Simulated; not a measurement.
System: CdHg2Te3.

```
Cd Hg Te
1.0
     4.32900    0.00000    0.00000
     0.00000    4.32900    0.00000
     0.00000    0.00000   18.52763
Cd Hg Te
2 4 6
Cartesian
  2.1645 2.1645 0.0000
  0.0000 0.0000 9.2638
  2.1645 2.1645 6.1879
  0.0000 0.0000 15.4517
  0.0000 0.0000 3.0760
  2.1645 2.1645 12.3398
  2.1645 2.1645 3.0422
  0.0000 0.0000 12.3061
  0.0000 0.0000 0.0000
  2.1645 2.1645 9.2638
  0.0000 0.0000 6.2216
  2.1645 2.1645 15.4854
```

Space group I4/mmm; a structure generated by program, which may or may not match a known phase.

All numbers below come from DFT PBE, scalar-relativistic, plane waves, PAW.

Q: What can the converged valence pseudo-density and electron localisation function tell about the bonding?

A: Cd–Te (3.04 Å): the density is about 0.24 e/Å³ at the midpoint; the ELF peaks at about 0.70 between the atoms.
Hg–Te (3.08 Å): the density is about 0.24 e/Å³ at the midpoint; the ELF is about 0.35 at the midpoint: no shared electron pair shows on this line.
Hg–Te (3.15 Å): the density is about 0.21 e/Å³ at the midpoint; the ELF is about 0.30 at the midpoint.
Bader's partition of the density gives Cd +0.53, Hg +0.11 and Te −0.40 to −0.18 e.

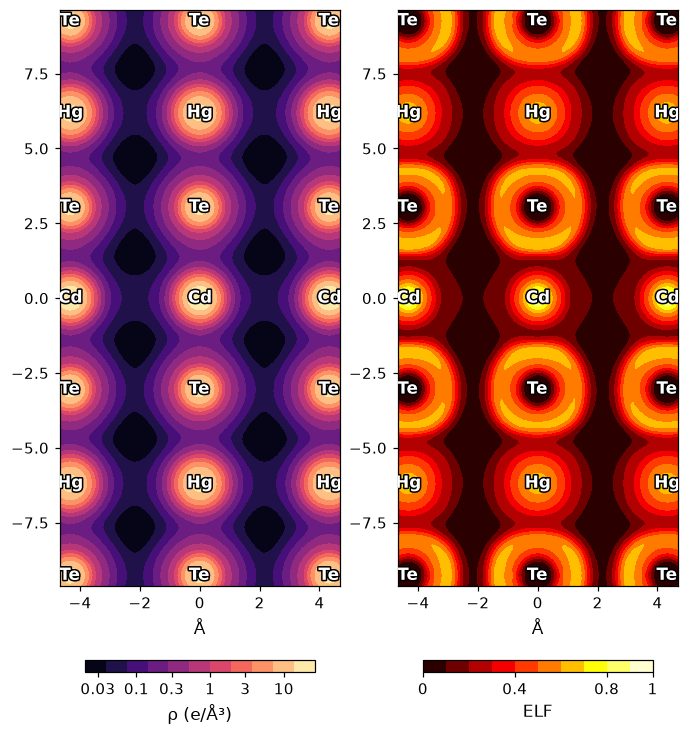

Computed valence pseudo-density and electron localisation function on the (100) plane of the conventional cell, in this order. 

In a PAW calculation such maps are meaningful between the atoms, not at the nuclei.

The PBE single point behind this (6 atoms in its input) took 3.1 min (wall time) on one thread of Intel Xeon 6975P-C (Granite Rapids), with a peak memory of 2.2 GiB. The command was `dft run input.yaml --threads 1 --pin off --max-ram 2560MiB --backend cpu --events-out ev --progress --plain --runs-dir out`. The host was shared, so the time is rough. The program was a development build.
